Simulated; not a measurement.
## Electronic structure of TiSi in real space

Input

```
crystal:
  lattice:
    - [0.0, 2.5314, 2.5314]
    - [2.5314, 0.0, 2.5314]
    - [2.5314, 2.5314, 0.0]
  atoms:
    - { symbol: Ti, position: [0.0, 0.0, 0.0] }
    - { symbol: Si, position: [0.5, 0.5, 0.5] }
basis:
  ecutwfc: 420
kpoints:
  mp_grid: { grid: [10, 10, 10] }
hamiltonian:
  xc: hse06
scf:
  occupations: { method: fermi_dirac, width: 0.15 }
output:
  forces: true
  stress: true
  eigenvalues: true
  write_density: true
  write_potential: true
  elf: true
  volumetric_format: npy
```

Run with:

```sh
dft run input.yaml --threads 4 --pin off --max-ram 12288MiB --backend cpu --events-out ev --progress --plain --runs-dir out
```

Below, planes, directions and counts refer to the conventional cell (a = 5.06 Å, b = 5.06 Å, c = 5.06 Å, α = 90.00°, β = 90.00°, γ = 90.00°).

Space group Fm-3m; a generated structure, not necessarily the stable one; changed on purpose from its base cell (volume × 1.000 of the coarse rest volume); computed without spin polarisation.

All numbers below come from DFT HSE06, scalar-relativistic, plane waves, PAW.

The density is the valence pseudo-density of a PAW calculation; it isn't the true density close to the nuclei.

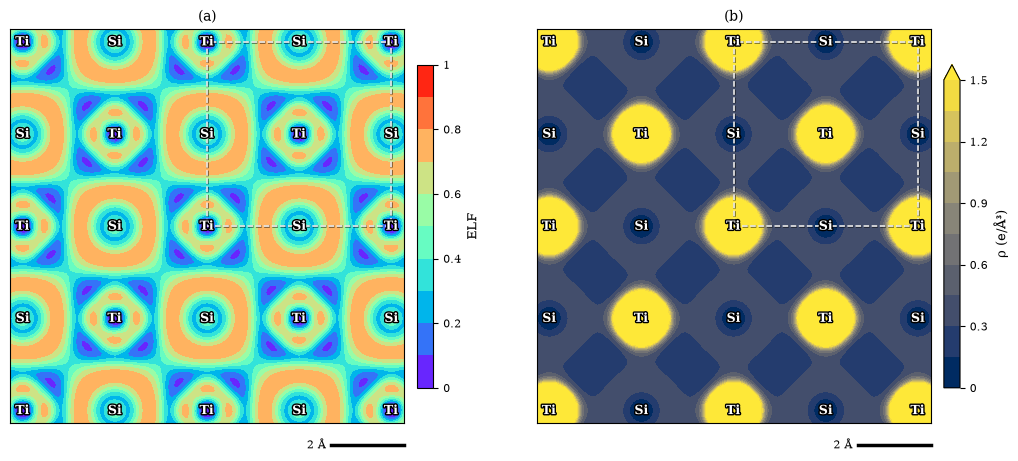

Figure 1. (a) electron localisation function; (b) valence electron density on the (010) plane of the conventional cell.

What do the fields say about this system?

Answer. The plane passes through Ti and Si nuclei. Ti–Si (2.53 Å): ρ is about 0.36 e/Å³ halfway; the ELF peaks at about 0.75 in the valence shell of Si, 0.9 Å from its nucleus, and is about 0.50 at the midpoint. Between the atoms the lowest density in this plane is 0.16 e/Å³. The features right at Ti lie inside the PAW spheres, where the map follows smoothed inner orbitals and isn't to be read closely.

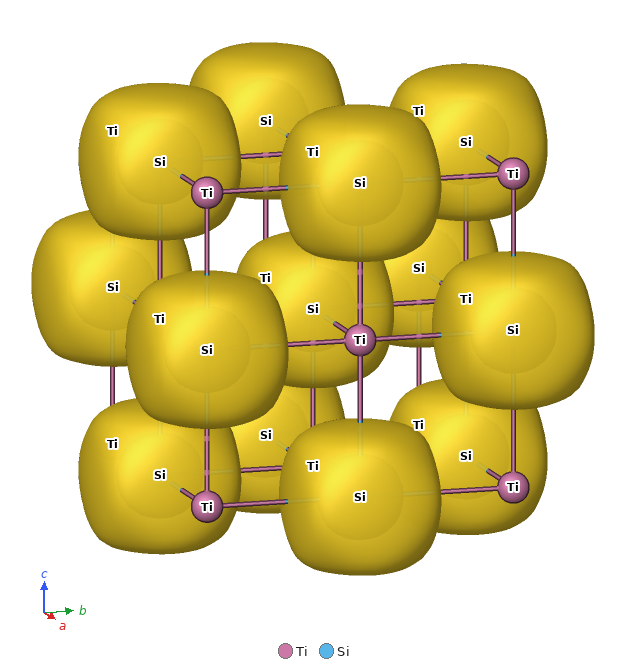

Figure 2. Isosurface of the ELF at 0.6 (yellow), seen slightly off an axis. Only the valence region is drawn (cores and ρ < 0.01 e/Å³ removed). Sticks mark near contacts.

Where are the electrons localised?

Answer. The ELF exceeds this value in four regions wrapped around Si (the valence shell of each), counted in one cell of 8 atoms. Regions shared between cells count once.

Does the calculation make it a metal, or give it a gap?

Answer. It has no gap at the Fermi level in this calculation.

The HSE06 single point behind this (2 atoms in its input) needed 31 s of wall time on 4 threads of Intel Xeon Platinum 8488C (Sapphire Rapids), with a peak memory of 3.5 GiB. The host was shared, and the program was a development build.
